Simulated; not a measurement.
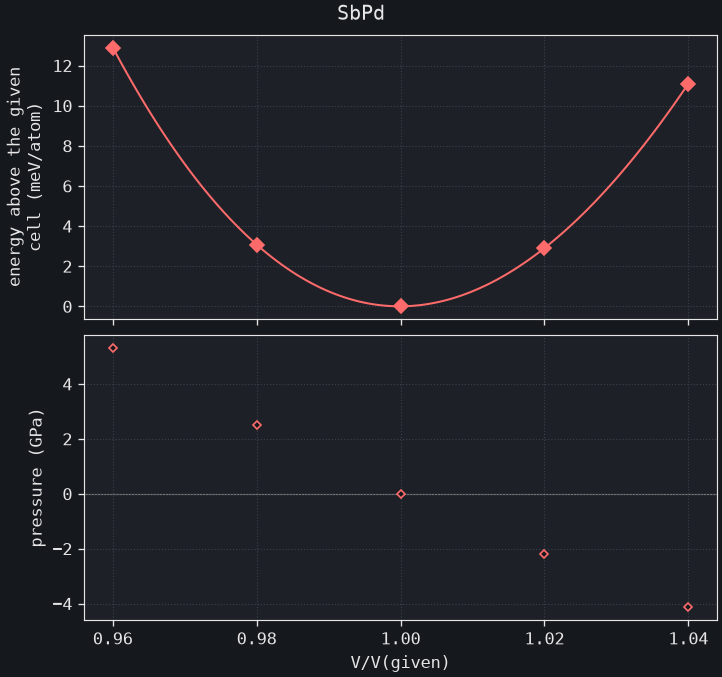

The picture above shows the energy above the given cell and pressure against V/V(given) for SbPd, space group Fm-3m (No. 225) (cell built by us, not taken from a database).

Cell as given: a = 3.863 Å, b = 3.863 Å, c = 3.863 Å, α = 60.00°, β = 60.00°, γ = 60.00°; 2 atoms.

How it was computed, with an electronic-structure code: plane-wave density functional theory, PAW datasets, Gaussian smearing 0.05 eV: equation of state, the given cell scaled in volume with shape and atoms relaxed at each volume (as far as symmetry leaves them free); third-order Birch-Murnaghan fit. Level: PBEsol, no spin polarisation.

- PAW set: soft_2
- wave cutoff: 420 eV
- k mesh: 10×10×10

V(given) is 20.38 Å³/atom.

Tabulate the plotted points.

```json
{"V/V(given)": "0.96", "energy above the given cell (meV/atom)": "12.90", "pressure (GPa)": "5.305"}
{"V/V(given)": "0.98", "energy above the given cell (meV/atom)": "3.08", "pressure (GPa)": "2.493"}
{"V/V(given)": "1.00", "energy above the given cell (meV/atom)": "0.00", "pressure (GPa)": "0.003"}
{"V/V(given)": "1.02", "energy above the given cell (meV/atom)": "2.91", "pressure (GPa)": "-2.196"}
{"V/V(given)": "1.04", "energy above the given cell (meV/atom)": "11.10", "pressure (GPa)": "-4.127"}
```

Cost: 5 of the runs behind this (PBEsol single point; inputs of 2 atoms) took 1.4 to 5.2 s of wall time each (median 1.4 s), on 4 threads of Arm Neoverse N1. Launch command: `dft run input.yaml --threads 4 --pin off --max-ram 4096MiB --backend cpu --events-out ev --progress --plain --runs-dir out`. The hosts were shared, so the times are rough. The program was a development build.
